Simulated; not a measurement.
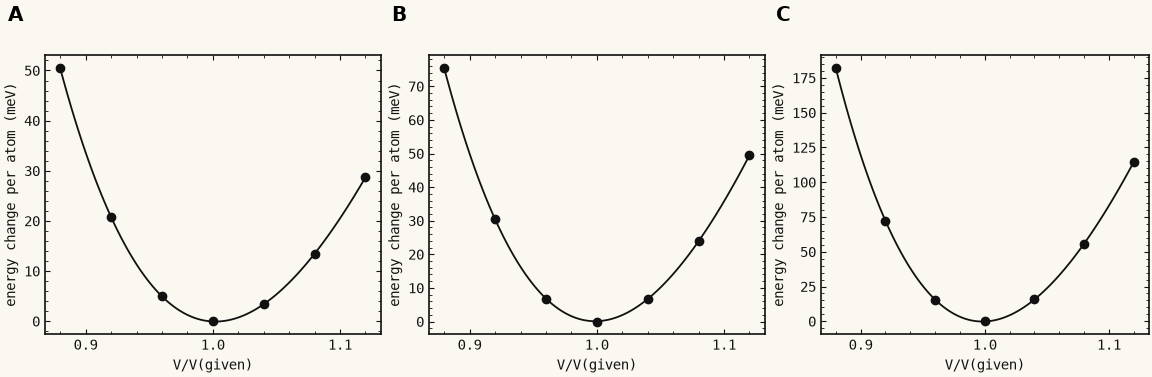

Each panel shows the energy change per atom against V/V(given) for one of these solids: B, Im-3m (No. 229), 6.2 Å³/atom; Ga, Cmcm (No. 63), 19.7 Å³/atom; Pt, Pm-3m (No. 221), 18.4 Å³/atom.

How it was computed, with an electronic-structure code: plane-wave DFT, scalar-relativistic PAW made under PBE with cores redone for the functional, no dispersion; the given relaxed cell is scaled uniformly, energy at zero smearing counts from the unscaled cell, pressure at the given Fermi-Dirac smearing is positive in compression. Level: revPBE, no spin polarisation.

**Match the panels to the solids.**

A is Ga (energy change per atom from 0.00 meV to 50.47 meV, V0 19.73 Å³/atom, B0 42.3 GPa); B is B (energy change per atom from 0.00 meV to 75.37 meV, V0 6.225 Å³/atom, B0 215 GPa); C is Pt (energy change per atom from 0 meV to 182 meV, V0 18.32 Å³/atom, B0 173 GPa).

For Ga, limits of the calculation: bonds stretch with the cell, so the curve is stiffer than the relaxed crystal.

Cost: 21 timed runs behind this (revPBE equation of state) took 0.47 to 4.1 s of wall time each (median 0.78 s), on 2 threads (processor not recorded). The program was a development build.
